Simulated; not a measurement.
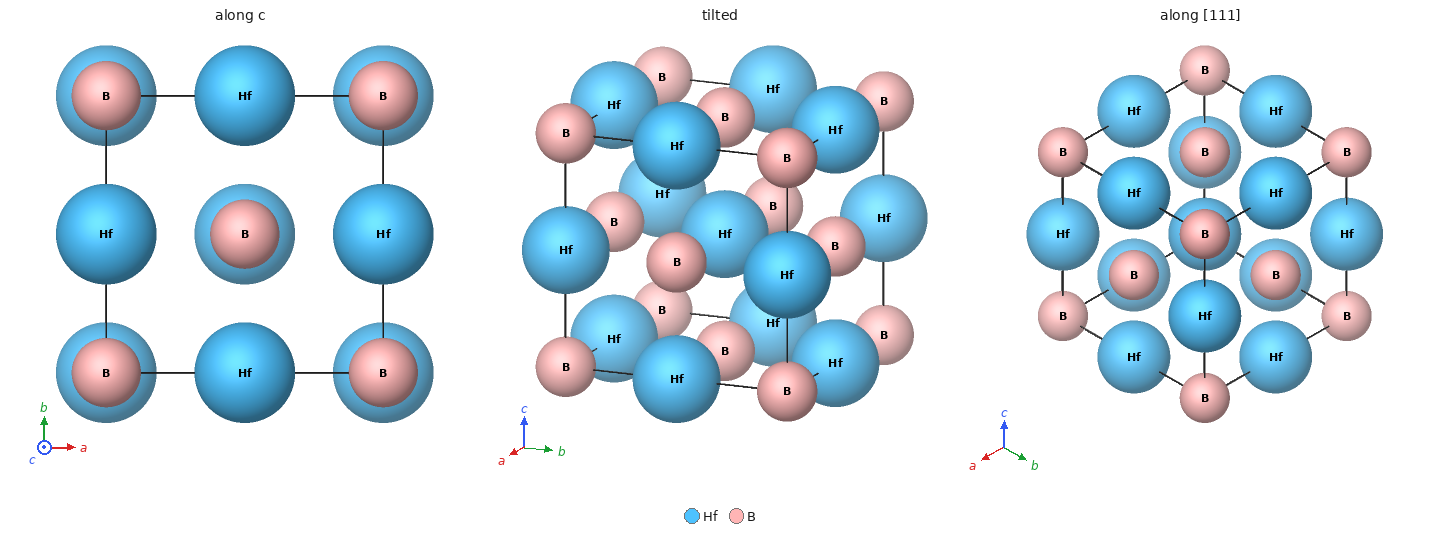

A spheres-only rendering, viewed along the c axis, slightly off an axis and along [111]. The parallelepiped is the conventional unit cell.

### What is the chemical formula?

HfB. The cell holds 4 Hf, 4 B, counting shared atoms by their share.

### Which of the Bravais lattices applies?

Face-centred cubic.

### Identify the space group.

Fm-3m (No. 225), with Hf on 4b and B on 4a.

### Give the prototype.

Rock salt (NaCl type).

It goes back to a structure type known for this compound. The cell was then set to another volume. It went into a calculation with the program.

The PBEsol single point behind this (2 atoms in its input) needed 1.4 s (wall time) on 8 threads of Intel Xeon at 2.5 GHz (Skylake/Cascade Lake), with a peak memory of 0.38 GiB. The host was shared, and the program was a development build.
